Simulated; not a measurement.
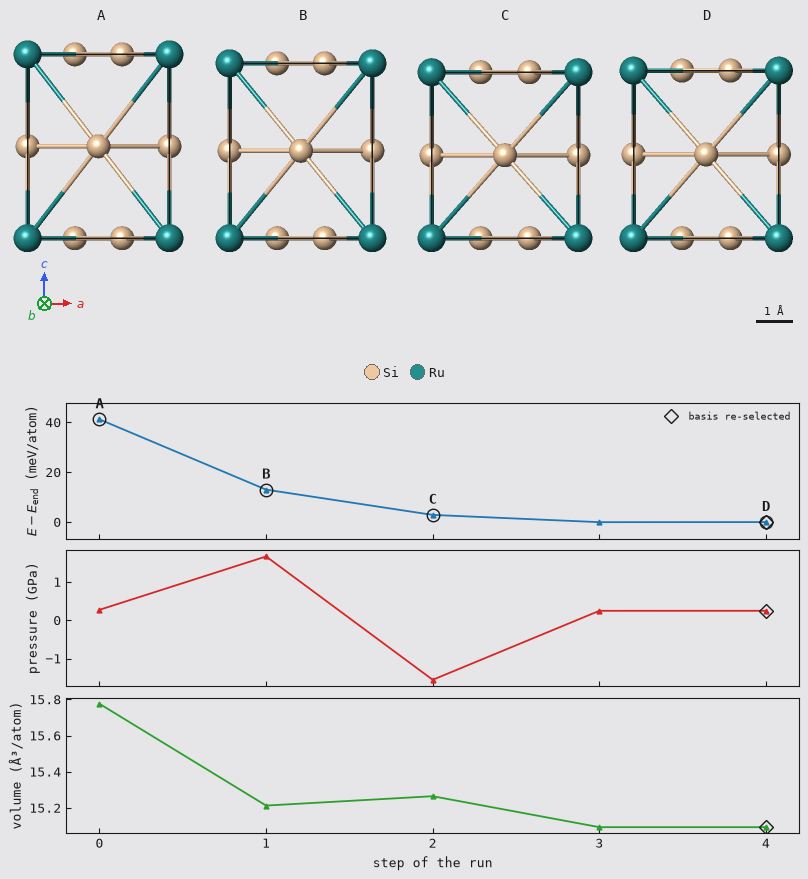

Frames of a relaxation of a crystal of Si₅Ru (a generated structure, set up in P6/mmm) (coarse preliminary run), marked on the history of the run. The picture is a ball-and-stick view of the cell of the calculation, seen along the b axis.

All numbers below come from an electronic-structure code, DFT PBE, scalar-relativistic, plane waves, PAW.

The input:
```yaml
crystal:
  lattice:
    - [4.60021365, 0.0, 0.0]
    - [-2.30010682, 3.98390188, 0.0]
    - [0.0, 0.0, 5.16490381]
  atoms:
    - { symbol: Si, position: [0.5, 0.0, 0.5] }
    - { symbol: Si, position: [0.0, 0.5, 0.5] }
    - { symbol: Si, position: [0.5, 0.5, 0.5] }
    - { symbol: Si, position: [0.33333333, 0.66666667, 0.0] }
    - { symbol: Si, position: [0.66666667, 0.33333333, 0.0] }
    - { symbol: Ru, position: [0.0, 0.0, 0.0] }
basis:
  ecutwfc: 420
kpoints:
  mp_grid: { grid: [6, 6, 4] }
hamiltonian:
  xc: pbe
scf:
  occupations: { method: gaussian, width: 0.1 }
  lower_state_search: "off"
output:
  forces: true
  stress: true
  eigenvalues: true
relax:
  adjacent_minimum: "off"
  f_tol: 0.04
  max_steps: 70
  cell: { stress_tol: 0.4 }
```

Run as
```bash
dft run input.yaml --threads 1 --pin off --max-ram 2560MiB --backend cpu --events-out ev --progress --plain --runs-dir out
```

What happens along the run?

Answer. Over 3 accepted moves (4 points after the start) the energy falls by 41.2 meV per atom. All forces vanish by symmetry, so only the cell relaxes. Pressure: 0.27 GPa at the start and 0.25 GPa at the end. At 1 point the geometry stayed and the basis and grid were re-selected for the new cell (energy shift of less than 0.05 meV per atom at most each time). The atoms keep their places relative to the cell (all moves are under 0.005 Å). The volume changes by −4.3 %, with a = b 4.600 → 4.713 Å (+2.4 %), c 5.165 → 4.708 Å (−8.8 %). Some distances before and after: Si1–Ru6 3.458 → 3.331 Å, Si4–Ru6 2.656 → 2.721 Å, Si1–Si2 2.300 → 2.356 Å. The space group stays P6/mmm (No. 191). Energy changes below include the shifts from bases selected anew. From step 0 to 1: volume −3.6 %, energy −28.2 meV per atom. From step 1 to 2: volume +0.3 %, energy −10.1 meV per atom. From step 2 to 4: volume −1.1 %, energy −2.9 meV per atom.

Cost: the PBE cell relaxation behind this (6 atoms in its input) took 31 s of wall time on one thread of Arm Neoverse N1, with a peak memory of 0.36 GiB. The host was shared with other jobs. The program was a development build.
